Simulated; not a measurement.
**Geometry relaxation, with input and output: Hf**

- system: Hf (P6/mmm, 3 atoms in the cell)
- method: DFT, PBE, PAW with the program's default frozen-core files, scalar-relativistic, no spin polarisation

Its volume is 0.60 times that of the source entry. It belongs to a series of runs on one base structure; here: shape and atoms relaxed at 0.6 of the volume. Figures and captions count atoms from 1; the log counts them from 0 in places.

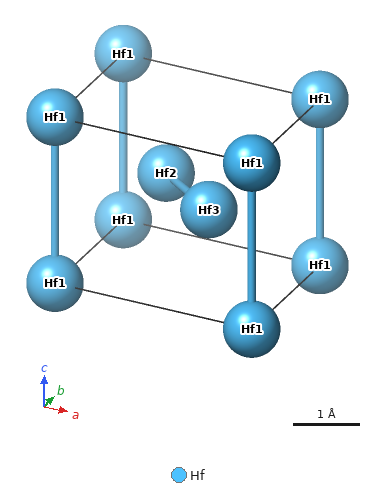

Fig. 1: The starting structure (ball-and-stick view of the cell of the calculation, seen slightly off an axis; atoms are numbered from 1 in the order of the input).

Input:
```yaml
crystal:
  lattice:
    - [4.2116142662, 0.0, 0.0]
    - [-2.1058071331, 3.6473649454, 0.0]
    - [0.0, 0.0, 2.6171235867]
  atoms:
    - { symbol: Hf, position: [0.0, 0.0, 0.0] }
    - { symbol: Hf, position: [0.3333333333, 0.6666666667, 0.5] }
    - { symbol: Hf, position: [0.6666666667, 0.3333333333, 0.5] }
kpoints:
  mp_grid: { grid: [8, 8, 11] }
scf:
  occupations: { method: fermi_dirac, width: 0.08 }
hamiltonian:
  xc: pbe
  pseudopotentials: { kind: paw }
output:
  forces: true
  stress: true
relax:
  f_tol: 0.005
  max_steps: 30
  cell: { stress_tol: 0.35, fix: [volume] }
```

Machine: 1 thread of Arm Neoverse V2, 24 GiB of memory available, shared host.

Command:
```bash
dft run input.yaml --threads 1 --pin off --max-ram 3072MiB --backend cpu --events-out ev --progress --plain --runs-dir out
```

Log:
```
Engine: dft, aarch64-unknown-linux-gnu
Pseudopotentials: kind: paw
Pseudopotential: Hf, paw, valence charge 26, recommended cutoff 420 eV (normal), Hf.paw
Functional definition: PBE
  parameter kappa = 0.804
  parameter beta = 0.06672455060314922
  exchange = pbe_x(kappa = kappa, mu = beta*pi^2/3)
  correlation = pbe_c(beta = beta)
Crystal: 3 atoms, lattice volume = 40.202 Å³
Basis set: ecut = 420 eV, 783 PW (Γ), exchange–correlation on 60×60×36 points (8 copies of the dense FFT grid, shifted against one another)
Bands: 47, of which v1, the nominal top of the filled ones, is band 39 counted from 1 (38 counted from 0)
Symmetry: 24 space group operations
Space group: P6/mmm (ITA 191), of the structure as read, at distance tolerance 3.4e-5 Å
k-points: 60 of 704
Non-local potential: Hf, projectors of the file, l = 0: 3, l = 1: 2, l = 2: 2, l = 3: 3
PAW form: soft (Blöchl's): semilocal exchange-correlation on the pseudo side does not see the compensation charge
PAW one-centre angular grid: Hf, 590 points (default); XC on 64 Gauss nodes
Initial density: superposition of atomic densities (neutral atoms: chi_scale 0, normalization atom), corrected by the library's trained network
Initial wavefunctions: pseudopotential atomic-orbital guess
Functional: x = pbe(κ = 0.804, μ = 0.2195149727645171), c = pbe(β = 0.06672455060314922)
SCF iter   1: F=—  HF=-47156.415032 eV  |F-HF|=—  |Δ(HF+E_count)|=         —  Δρ=1.55e-2  dr2=1.88e-1  ethr=1.77e-3  ⟨swp⟩=6.1  Hψ=9629  notcnv=0  defer=6
preconditioner: auto → Kerker (q_TF=auto, 3.047 Å⁻¹)  [metal: Δε(μ)=0.019 eV  Ē_g=18.226 eV  σ=0.080 eV  W_gap=0.06  n_scr=26 (ndim 8)  ℏωp=49.7 eV  f_vac=0.000  D(μ)=1.79/eV (n_scr^D=8)]
SCF iter   2: F=—  HF=-47156.376348 eV  |F-HF|=—  |Δ(HF+E_count)|=   3.87e-2  Δρ=7.85e-3  dr2=3.30e-2  ethr=2.41e-4  ⟨swp⟩=2.0  Hψ=4276  notcnv=0  defer=87
SCF iter   3: F=—  HF=-47156.374507 eV  |F-HF|=—  |Δ(HF+E_count)|=   1.84e-3  Δρ=2.26e-3  dr2=3.27e-3  ethr=4.23e-5  ⟨swp⟩=2.2  Hψ=4906  notcnv=0  defer=87
SCF iter   4: F=—  HF=-47156.372640 eV  |F-HF|=—  |Δ(HF+E_count)|=   1.87e-3  Δρ=1.26e-3  dr2=5.30e-4  ethr=4.19e-6  ⟨swp⟩=2.5  Hψ=5153  notcnv=0  defer=87
SCF iter   5: F=—  HF=-47156.372788 eV  |F-HF|=—  |Δ(HF+E_count)|=   1.48e-4  Δρ=2.47e-4  dr2=1.96e-5  ethr=6.79e-7  ⟨swp⟩=2.4  Hψ=5224  notcnv=0  defer=87
SCF iter   6: F=—  HF=-47156.372809 eV  |F-HF|=—  |Δ(HF+E_count)|=   2.18e-5  Δρ=1.51e-4  dr2=6.58e-6  ethr=2.52e-8  ⟨swp⟩=3.7  Hψ=7007  notcnv=0  defer=87
SCF iter   7: F=—  HF=-47156.372805 eV  |F-HF|=—  |Δ(HF+E_count)|=   4.39e-6  Δρ=6.43e-5  dr2=1.52e-6  ethr=8.44e-9  ⟨swp⟩=2.2  Hψ=5136  notcnv=0  defer=87
SCF iter   8: F=—  HF=-47156.372805 eV  |F-HF|=—  |Δ(HF+E_count)|=   2.66e-7  Δρ=2.03e-5  dr2=1.81e-7  ethr=1.95e-9  ⟨swp⟩=2.4  Hψ=5406  notcnv=0  defer=87
SCF iter   9: F=-47156.372805 eV  HF=-47156.372805 eV  |F-HF|=5.31e-9  |Δ(HF+E_count)|=   8.10e-8  Δρ=3.77e-6  dr2=7.09e-9  ethr=1.28e-10  ⟨swp⟩=9.3  Hψ=17730  notcnv=0
SCF 1 converged in 9 iterations: F = -47156.372805 eV  dr2 = 7.09e-9
  greatest PAW one-centre occupation: 0.998 electrons in one spin orbital (limit 2), on the Hf atom at site 0 (counted from 0), in its partial waves of l = 0
relax step   1: F+E_penalty+E_count = -47156.37280469 eV  Δ(F+E_penalty+E_count) = +0.000e0 eV  max|allowed force component| = 2.961e-16 eV/Å  Δτ_max = 0.0000 Å  P = +134.883 GPa  Ω = 40.202 Å³  fix = [volume]  reactions: volume +134.883 GPa  (9 SCF iters, dr2 threshold 1.00e-7 eV, accepted)
Initial density: handed on by an earlier stage of this run
Initial wavefunctions: those handed on with the density
iter 1 solved again at ethr=5.90e-6 eV; its pass at ethr=3.10e-3 eV (dr2=4.61e-3 eV) is discarded
SCF iter   1: F=—  HF=-47156.381847 eV  |F-HF|=—  |Δ(HF+E_count)|=         —  Δρ=3.02e-3  dr2=4.52e-3  ethr=5.90e-6  ⟨swp⟩=2.0  Hψ=14024  notcnv=0
preconditioner: auto → Kerker (q_TF=auto, 3.047 Å⁻¹)  [metal: Δε(μ)=0.041 eV  Ē_g=18.232 eV  σ=0.080 eV  W_gap=0.13  n_scr=26 (ndim 8)  ℏωp=49.7 eV  f_vac=0.000  D(μ)=2.33/eV (n_scr^D=26)]
SCF iter   2: F=—  HF=-47156.380971 eV  |F-HF|=—  |Δ(HF+E_count)|=   8.75e-4  Δρ=1.82e-3  dr2=1.45e-3  ethr=5.80e-6  ⟨swp⟩=1.5  Hψ=2868  notcnv=0
SCF iter   3: F=—  HF=-47156.380573 eV  |F-HF|=—  |Δ(HF+E_count)|=   3.98e-4  Δρ=4.40e-4  dr2=9.24e-5  ethr=1.86e-6  ⟨swp⟩=2.0  Hψ=4568  notcnv=0
SCF iter   4: F=—  HF=-47156.380511 eV  |F-HF|=—  |Δ(HF+E_count)|=   6.29e-5  Δρ=2.42e-4  dr2=4.06e-5  ethr=1.18e-7  ⟨swp⟩=2.1  Hψ=5267  notcnv=0
SCF iter   5: F=—  HF=-47156.380502 eV  |F-HF|=—  |Δ(HF+E_count)|=   9.02e-6  Δρ=5.87e-5  dr2=1.41e-6  ethr=5.20e-8  ⟨swp⟩=3.0  Hψ=5122  notcnv=0
SCF iter   6: F=-47156.380501 eV  HF=-47156.380501 eV  |F-HF|=6.10e-8  |Δ(HF+E_count)|=   2.74e-7  Δρ=1.54e-5  dr2=6.76e-8  ethr=3.85e-10  ⟨swp⟩=5.3  Hψ=12446  notcnv=0
SCF 2 converged in 6 iterations: F = -47156.380501 eV  dr2 = 6.76e-8
relax step   2: F+E_penalty+E_count = -47156.38050124 eV  Δ(F+E_penalty+E_count) = -7.697e-3 eV  max|allowed force component| = 9.622e-16 eV/Å  Δτ_max = 0.0000 Å  P = +133.894 GPa  Ω = 40.202 Å³  energy of the carried Pulay correction = +4.320e-6 eV  fix = [volume]  reactions: volume +133.894 GPa  (6 SCF iters, dr2 threshold 3.00e-7 eV, accepted)
iter 1 solved again at ethr=3.68e-7 eV; its pass at ethr=3.10e-3 eV (dr2=2.87e-4 eV) is discarded
SCF iter   1: F=—  HF=-47156.381586 eV  |F-HF|=—  |Δ(HF+E_count)|=         —  Δρ=7.94e-4  dr2=3.15e-4  ethr=3.68e-7  ⟨swp⟩=2.1  Hψ=12314  notcnv=0
preconditioner: auto → Kerker (q_TF=auto, 3.047 Å⁻¹)  [metal: Δε(μ)=0.008 eV  Ē_g=18.234 eV  σ=0.080 eV  W_gap=0.02  n_scr=26 (ndim 8)  ℏωp=49.7 eV  f_vac=0.000  D(μ)=2.24/eV (n_scr^D=26)]
SCF iter   2: F=—  HF=-47156.381527 eV  |F-HF|=—  |Δ(HF+E_count)|=   5.95e-5  Δρ=4.68e-4  dr2=9.38e-5  ethr=3.68e-7  ⟨swp⟩=1.6  Hψ=2901  notcnv=0
SCF iter   3: F=—  HF=-47156.381537 eV  |F-HF|=—  |Δ(HF+E_count)|=   1.03e-5  Δρ=1.44e-4  dr2=1.06e-5  ethr=1.20e-7  ⟨swp⟩=2.0  Hψ=4421  notcnv=0
SCF iter   4: F=—  HF=-47156.381526 eV  |F-HF|=—  |Δ(HF+E_count)|=   1.10e-5  Δρ=6.71e-5  dr2=2.84e-6  ethr=1.36e-8  ⟨swp⟩=2.0  Hψ=5153  notcnv=0
SCF iter   5: F=-47156.381525 eV  HF=-47156.381526 eV  |F-HF|=1.75e-7  |Δ(HF+E_count)|=   6.20e-7  Δρ=1.55e-5  dr2=1.01e-7  ethr=3.85e-10  ⟨swp⟩=4.3  Hψ=14160  notcnv=0
SCF 3 converged in 5 iterations: F = -47156.381525 eV  dr2 = 1.01e-7
relax step   3: F+E_penalty+E_count = -47156.38152535 eV  Δ(F+E_penalty+E_count) = -1.024e-3 eV  max|allowed force component| = 4.688e-16 eV/Å  Δτ_max = 0.0000 Å  P = +134.147 GPa  Ω = 40.202 Å³  energy of the carried Pulay correction = +3.222e-6 eV  fix = [volume]  reactions: volume +134.147 GPa  (5 SCF iters, dr2 threshold 3.00e-7 eV, accepted)
Initial wavefunctions: pseudopotential atomic-orbital guess (no wavefunctions were taken with the density)
iter 1 solved again at ethr=2.25e-9 eV; its pass at ethr=3.10e-3 eV (dr2=1.76e-6 eV) is discarded
SCF iter   1: F=—  HF=-47156.381501 eV  |F-HF|=—  |Δ(HF+E_count)|=         —  Δρ=2.87e-5  dr2=1.25e-7  ethr=2.25e-9  ⟨swp⟩=7.6  Hψ=24881  notcnv=0
preconditioner: auto → Kerker (q_TF=auto, 3.047 Å⁻¹)  [metal: Δε(μ)=0.004 eV  Ē_g=18.234 eV  σ=0.080 eV  W_gap=0.01  n_scr=26 (ndim 8)  ℏωp=49.7 eV  f_vac=0.000  D(μ)=2.25/eV (n_scr^D=26)]
SCF iter   2: F=—  HF=-47156.381534 eV  |F-HF|=—  |Δ(HF+E_count)|=   3.34e-5  Δρ=1.53e-5  dr2=2.16e-8  ethr=1.61e-10  ⟨swp⟩=2.8  Hψ=5508  notcnv=0
SCF iter   3: F=—  HF=-47156.381534 eV  |F-HF|=—  |Δ(HF+E_count)|=   2.16e-8  Δρ=9.30e-6  dr2=8.67e-9  ethr=2.76e-11  ⟨swp⟩=2.5  Hψ=4842  notcnv=0
SCF iter   4: F=-47156.381534 eV  HF=-47156.381534 eV  |F-HF|=4.22e-10  |Δ(HF+E_count)|=   1.44e-8  Δρ=2.84e-6  dr2=1.34e-9  ethr=1.88e-12  ⟨swp⟩=7.6  Hψ=17386  notcnv=0
SCF 4 converged in 4 iterations: F = -47156.381534 eV  dr2 = 1.34e-9
relax step   4: F+E_penalty+E_count = -47156.38153435 eV  Δ(F+E_penalty+E_count) = -9.004e-6 eV  max|allowed force component| = 4.441e-16 eV/Å  Δτ_max = 0.0000 Å  P = +134.145 GPa  Ω = 40.202 Å³  fix = [volume]  reactions: volume +134.145 GPa  stress off target by 2.62e-3 GPa on what of the cell is left free  SCF on the basis re-selected at this cell (its energy is not comparable with the rows above)  (4 SCF iters)
```

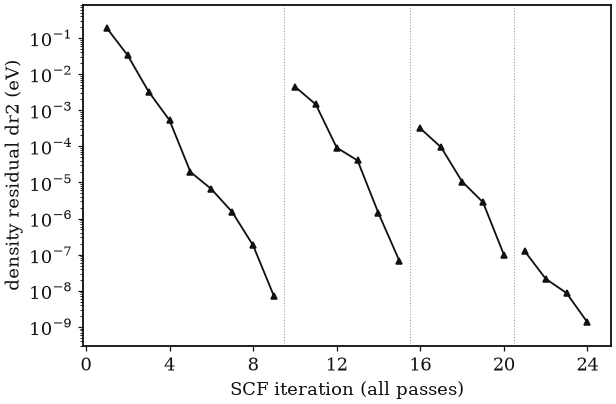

Fig. 2: Convergence of the self-consistent field: density residual dr2 against the SCF iteration. The dotted lines part the SCF passes of the relaxation: geometry steps, rejected trials and re-solves on a re-selected basis. The passes take 9, 6, 5 and 4 iterations.

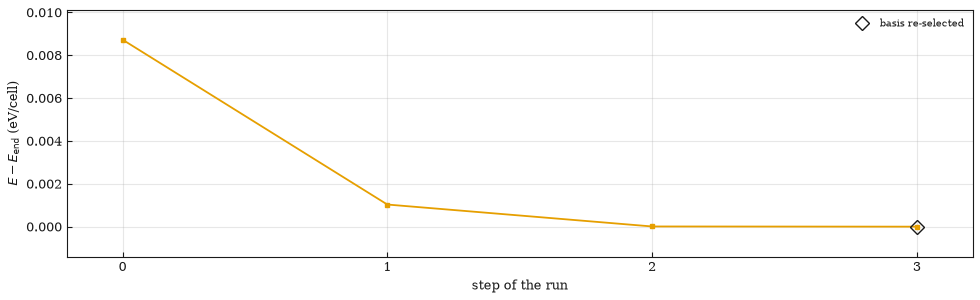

Fig. 3: Progress of the relaxation, step by step (the first geometry is step 0 here and step 1 in the log).

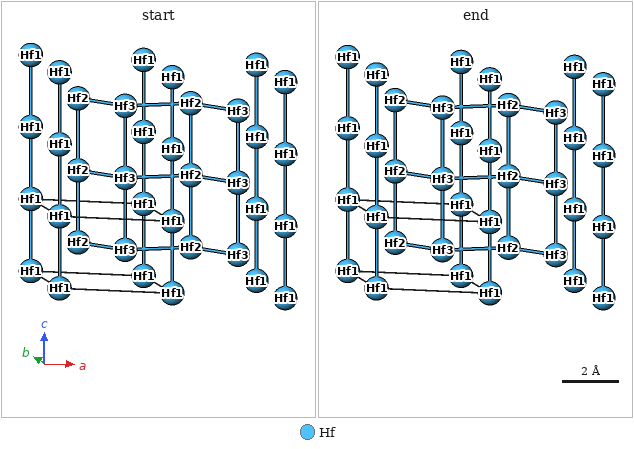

Fig. 4: Before (left) and after (right) the relaxation, at one scale (ball-and-stick view of the cell of the calculation, repeated 2 × 1 × 3, seen slightly off an axis). No atom moves by more than 0.005 Å relative to the cell. The drawn cell changes at constant volume: a = b 4.212 → 4.233 Å (+0.5 %), c 2.617 → 2.591 Å (−1.0 %). Among the contacts that change: Hf1–Hf1 2.617 → 2.591 Å, Hf2–Hf3 2.432 → 2.444 Å. The space group stays P6/mmm (No. 191). After 2 geometry steps the energy has fallen by 8.7 meV per cell of the calculation. All forces vanish by symmetry, so only the cell relaxes. The pressure goes from 134.88 to 134.14 GPa. A last SCF at the same geometry on a re-selected plane-wave basis shifts the energy by next to nothing (0.0 meV per cell of the calculation). (Atoms are counted from 1 in the order of the input.)

```
basis re-selected at this cell: Δ(F+E_penalty+E_count) = -9.004e-6 eV, ΔP = -0.003 GPa vs the last step (what re-selecting the basis moved, of the pressure what is left beyond the Pulay correction that the steps carried, after the strain that the cell walked since its last selection, with what the two solves' SCF thresholds leave and, on support functions, any second-order correction that the steps lacked; it is no measure of the basis error at this ecutwfc). This SCF's stress stands 2.62e-3 GPa from its target on what of the cell is left free (relax.cell.stress_tol is 3.50e-1 GPa) and its largest allowed force component is 4.44e-16 eV/Å (relax.f_tol is 5.00e-3 eV/Å): within both
SCF converged after 4 iterations
Free energy (F): -47156.381534 eV
Harris-Foulkes:  -47156.381534 eV  (|F-HF|=4.22e-10)
Internal energy: -47156.333407 eV  (E = F + TS)
E sigma→0 (E₀):  -47156.357470 eV
Entropy (-TS):   -0.048128 eV (-16.043 meV/atom)
Fermi energy:    33.752007 eV
--- Per-component energies (eV) ---
  E_band       = 1249.182802
  E_kinetic    = 1356.416803
  E_local      = -10896.512518  (includes V_loc(G=0)·N_el)
  E_nonlocal   = -3723.090902
  E_hartree    = 5564.909305
  E_xc         = -928.339422
  E_vxc        = -835.846810  (∫ρ·V_xc dr)
  E_paw        = -20804.642447  (= ΣΔE_a)
  E_vpaw       = 4218.397631  (= ΣTr[D̂ρ^β])
  E_aug_tail   = -0.000004  (compensation charges beyond the density's cutoff)
  E_ewald      = -17725.074223
  E_smearing   = -0.048128  (= −TS)
  E_closure    = -0.000000  (closes the sum)
  Σ components = -47156.381534   (vs F -47156.381534, Δ=0.00e0)
--- Forces (eV/Å), atoms counted from 1 ---
  atom   1  Hf     0.00000000    -0.00000000     0.00000000
  atom   2  Hf    -0.00000000     0.00000000     0.00000000
  atom   3  Hf     0.00000000    -0.00000000    -0.00000000
  max |Σ_I F_I| component: 1.85e-16 eV/Å
--- Stress (GPa, compression-positive) ---
      134.143239      -0.000000      -0.000000
       -0.000000     134.143239      -0.000000
       -0.000000      -0.000000     134.147164
  P = ⅓ Tr σ = 134.1445 GPa (1341.445 kbar)
--- Relaxed structure (3 steps of the walk, 3 accepted, 1 SCFs on fresh bases) ---
  F+E_penalty+E_count = -47156.38153435 eV   max|allowed force component| = 4.441e-16 eV/Å   (the final SCF, on the basis selected at the relaxed cell)
  cell:  # Å, volume = 40.2024 Å³
    - [4.23267053200789, 5.998335201017787e-33, -1.2332103620513542e-33]
    - [-2.116335266003945, 3.665600206568628, 1.6418770227024878e-33]
    - [-7.663246731354911e-34, 7.356716862100714e-34, 2.5911495452232374]
  atoms:
    - { symbol: Hf, position: [5.619636903237992e-35, 3.300207775338028e-35, 1.8184277399721373e-35] }
    - { symbol: Hf, position: [0.3333333333333333, 0.6666666666666666, 0.5] }
    - { symbol: Hf, position: [0.6666666666666666, 0.3333333333333333, 0.5] }
```

Trajectory as extended XYZ (Å, eV, eV/Å), 4 frames, from step=1 to step=4:
```
3
Lattice="4.2116 0.0000 0.0000 -2.1058 3.6474 0.0000 0.0000 0.0000 2.6171" Properties=species:S:1:pos:R:3:forces:R:3 step=1 energy=-47156.37280 pressure_GPa=134.88
Hf    0.0000    0.0000    0.0000    0.0000   0.0000   0.0000
Hf    0.0000    2.4316    1.3086    0.0000   0.0000   0.0000
Hf    2.1058    1.2158    1.3086    0.0000   0.0000   0.0000
3
Lattice="4.2399 0.0000 0.0000 -2.1200 3.6719 0.0000 0.0000 0.0000 2.5823" Properties=species:S:1:pos:R:3:forces:R:3 step=2 energy=-47156.38050 pressure_GPa=133.89
Hf    0.0000    0.0000    0.0000    0.0000   0.0000   0.0000
Hf    0.0000    2.4479    1.2912    0.0000   0.0000   0.0000
Hf    2.1200    1.2240    1.2912    0.0000   0.0000   0.0000
3
Lattice="4.2327 0.0000 0.0000 -2.1163 3.6656 0.0000 0.0000 0.0000 2.5911" Properties=species:S:1:pos:R:3:forces:R:3 step=3 energy=-47156.38152 pressure_GPa=134.15
Hf    0.0000    0.0000    0.0000    0.0000   0.0000   0.0000
Hf    0.0000    2.4437    1.2956    0.0000   0.0000   0.0000
Hf    2.1163    1.2219    1.2956    0.0000   0.0000   0.0000
3
Lattice="4.2327 0.0000 0.0000 -2.1163 3.6656 0.0000 0.0000 0.0000 2.5911" Properties=species:S:1:pos:R:3:forces:R:3 step=4 energy=-47156.38153 pressure_GPa=134.14
Hf    0.0000    0.0000    0.0000    0.0000   0.0000   0.0000
Hf    0.0000    2.4437    1.2956    0.0000   0.0000   0.0000
Hf    2.1163    1.2219    1.2956    0.0000   0.0000   0.0000
```

Key numbers:

| quantity | value |
| --- | --- |
| outcome | converged |
| space group (tolerance 0.01 Å) | P6/mmm (191) |
| electrons treated | 78 |
| free energy | −47156.3815 eV |
| Fermi energy | 33.752 eV |
| pressure | 134.14 GPa |
| final volume | 40.20 Å³ |
| largest force (length of the vector) at the end | under 0.001 eV/Å |
| final cell | a = 4.233 Å, b = 4.233 Å, c = 2.591 Å, α = 90.00°, β = 90.00°, γ = 120.00° |
| wall time | 21 s |
| peak memory | 0.37 GiB |

Remarks:

Spin–orbit coupling is left out, which matters for Hf. The cell is under a pressure of 134 GPa at this level, so it is not at its volume of zero pressure.
